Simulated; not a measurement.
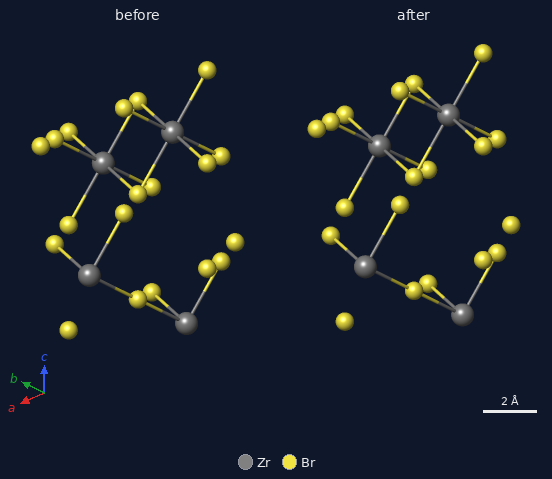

The structure of crystalline ZrBr3 (a generated structure, set up in Immm) before (left) and after (right) a relaxation, at one scale.

Style: ball-and-stick. Shown: the atoms within 5.8 Å of the atom that moves most (axes of the conventional cell (2 times the calculation's cell)), from a free direction. Lengths and directions refer to the drawn axes.

All numbers below come from an electronic-structure code, DFT PBE, scalar-relativistic, plane waves, PAW. Settings: plane-wave cutoff 420 eV; k-point mesh 16 × 16 × 16; occupations gaussian; smearing width 0.1 eV; collinear spin; cell and atoms relaxed; force threshold 0.01 eV/Å; at most 80 steps.

### Summarise the run.

The run was cut off at its time limit before it had confirmed the relaxation, so the last structure need not be the relaxed one. The largest moves relative to the cell, 0.12 Å, are those of Br atoms. Zr stays in place. Cell: a 3.629 → 3.623 Å (−0.2 %), b unchanged at 5.366 Å, c 13.053 → 13.792 Å (+5.7 %). Volume +5.5 %. Among the contacts that change: Br–Zr 2.702 → 2.698 Å. The space group stays Immm (No. 71). After 2 geometry steps the energy has fallen by 2.8 meV per atom. The largest force component goes from 0.022 to 0.054 eV/Å. The pressure goes from 0.11 to 0.16 GPa. The program noted that the starting moments weren't kept.

The PBE cell relaxation behind this (4 atoms in its input) was stopped at its time limit after 56 min of wall time on one thread of Intel Xeon at 2.5 GHz (Skylake/Cascade Lake), with a peak memory of 2.2 GiB. Launch command: `dft run input.yaml --threads 1 --pin off --max-ram 2560MiB --backend cpu --events-out ev --progress --plain --runs-dir out`. The host was shared with other jobs. The program was a development build.
